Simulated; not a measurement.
# Ti: what the fields show

```xyz
2
Lattice="-0.3594 -0.3594 2.9296 -1.6424 2.0018 -1.4648 -3.2834 -3.2834 -0.8065" Properties=species:S:1:pos:R:3 pbc="T T T"
Ti   -3.6778   -1.2470   -0.6064
Ti   -1.6071   -0.3937    1.2616
```

Space group P6₃/mmc (the run itself found C2/c); set up as Ti, beta-Sn type; a generated structure, not necessarily the stable one; changed on purpose from its base cell (volume × 1.12); computed pressure about −12 GPa in this cell; computed without spin polarisation.

Method: DFT, LDA (PW92), plane waves (420 eV) with PAW, scalar-relativistic.

Core electrons are frozen (PAW), and the valence fields are smoothed inside the atomic spheres.

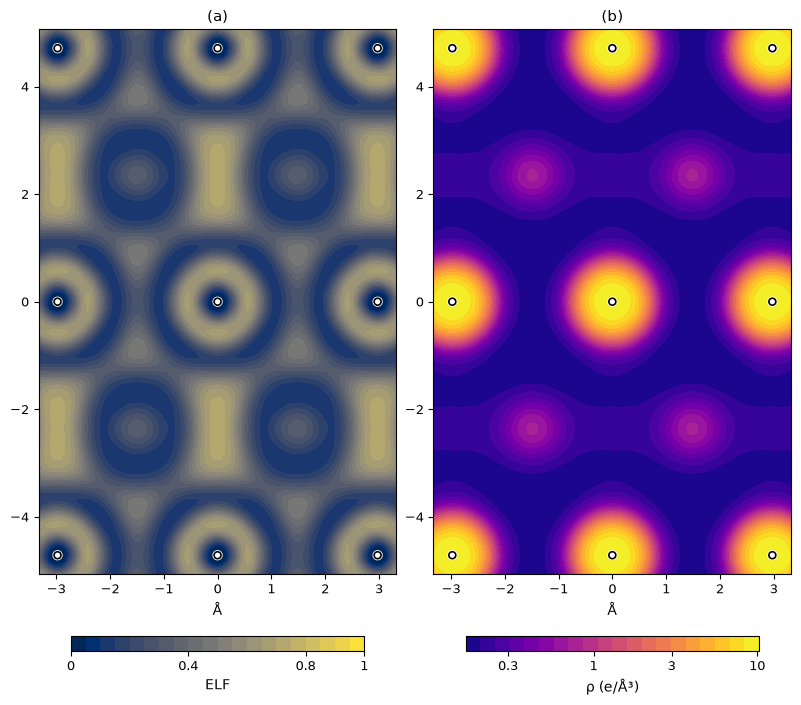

Figure 1. (a) ELF; (b) valence charge density (pseudo) on the (100) plane of the conventional cell. Circles mark the nuclei in the plane (Ti).

Q: What does the map show?

A:
- The section cuts through Ti sites.
- Atoms just off the plane (Ti, 0.9 Å away) can leave unmarked features too.
- Ti–Ti (2.97 Å): ρ at the midpoint is about 0.18 e/Å³; the ELF is about 0.25 at the midpoint: no shared electron pair shows on this line.
- Between the atoms the lowest density in this plane is 0.17 e/Å³.
- The ELF has a maximum of about 0.70 in the space between the atoms, on no atom or two-centre bond.
- The features right at Ti lie inside the PAW spheres, where the map follows smoothed inner orbitals and isn't to be read closely.

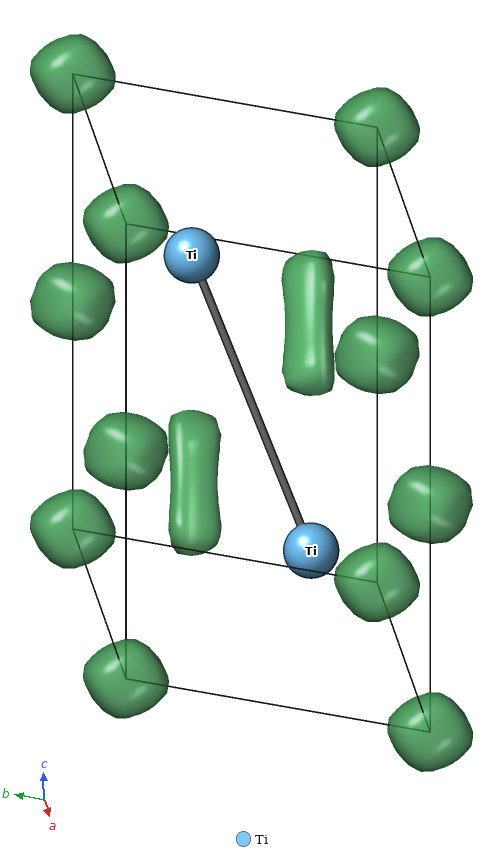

Figure 2. Isosurface of the ELF at 0.65 (green), seen at an oblique angle. Only the valence region is drawn (cores and ρ < 0.01 e/Å³ removed). Sticks mark near contacts.

Q: Describe the localisation domains.

A: At this value the surface marks out four pockets between the atoms, centred on no nucleus (multi-centre or interstitial), counted in one cell of 2 atoms. Any copies at cell faces, edges or corners count once. There are no localised bonds or lone pairs at this value. Profiles from the grid: Ti–Ti (2.92 Å): the ELF is about 0.20 at the midpoint (no localised pair shows between them).

Q: Metal or insulator at this level of theory?

A: It is gapless in this calculation (a metal or semimetal).

Timing: the run behind this (2 atoms in its input) needed 14 s (wall time) on 2 threads (processor not recorded). The program was a development build.
